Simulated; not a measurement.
System: CoBi₃, space group Fm-3m (No. 225) (cell built by us, not taken from a database).

Starting cell:
```xyz
4
Lattice="0.0000 3.7553 3.7553 3.7553 0.0000 3.7553 3.7553 3.7553 0.0000" Properties=species:S:1:pos:R:3 pbc="T T T"
Bi    1.8776    1.8776    1.8776
Bi    5.6329    5.6329    5.6329
Bi    3.7553    3.7553    3.7553
Co    0.0000    0.0000    0.0000
```

Input of one of the runs behind the figure:
```
crystal:
  lattice:
    - [0.0, 3.7552533618, 3.7552533618]
    - [3.7552533618, 0.0, 3.7552533618]
    - [3.7552533618, 3.7552533618, 0.0]
  atoms:
    - { symbol: Bi, position: [0.25, 0.25, 0.25] }
    - { symbol: Bi, position: [0.75, 0.75, 0.75] }
    - { symbol: Bi, position: [0.5, 0.5, 0.5] }
    - { symbol: Co, position: [0.0, 0.0, 0.0], spin: 2.0 }
basis:
  ecutwfc: 420
kpoints:
  mp_grid: { grid: [10, 10, 10] }
hamiltonian:
  xc: pbe
scf:
  occupations: { method: gaussian, width: 0.1 }
  lower_state_search: "off"
output:
  forces: true
  stress: true
  eigenvalues: true
  populations: true
magnetization:
  spin_polarized: true
relax:
  adjacent_minimum: "off"
  f_tol: 0.01
  max_steps: 60
  cell: { stress_tol: 0.05 }
```

Command:
```bash
dft run input.yaml --threads 1 --pin off --max-ram 2560MiB --backend cpu --events-out ev --progress --plain --runs-dir out
```

Calculation: several magnetic starts of one crystal ranked with cell and atoms relaxed in each order, signs over the magnetic atoms (u up, d down); plane-wave DFT of a periodic cell. Level: PBE.

| setting | value |
| --- | --- |
| cell charge | 0 e |
| exact exchange fraction | 0 |
| potentials | PAW default |
| wave cutoff | 420 eV |
| k mesh | 10x10x10 |
| k shift | none |
| occupation rule | Gaussian |
| occupation width | 0.1 eV |

Describe the result: the energy above the lowest of each magnetic start. The cases: non-magnetic; ferromagnetic.

Among these starts the lowest is ferromagnetic; non-magnetic is 42.72 meV/atom higher. The largest site moment, in μB, is 0.000 for non-magnetic and 1.723 for ferromagnetic. The final order is non-magnetic for non-magnetic and ferromagnetic for ferromagnetic.

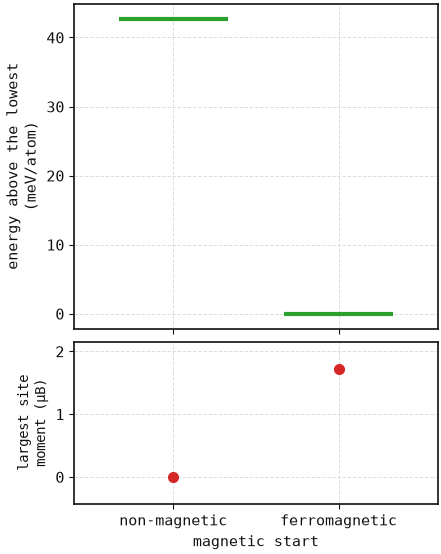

Timing: of two timed runs behind this (PBE cell relaxation; inputs of 4 atoms), the shorter took 47 s of wall time and the longer 87 s, on one thread of Arm Neoverse V1. The hosts were shared, and the program was a development build.
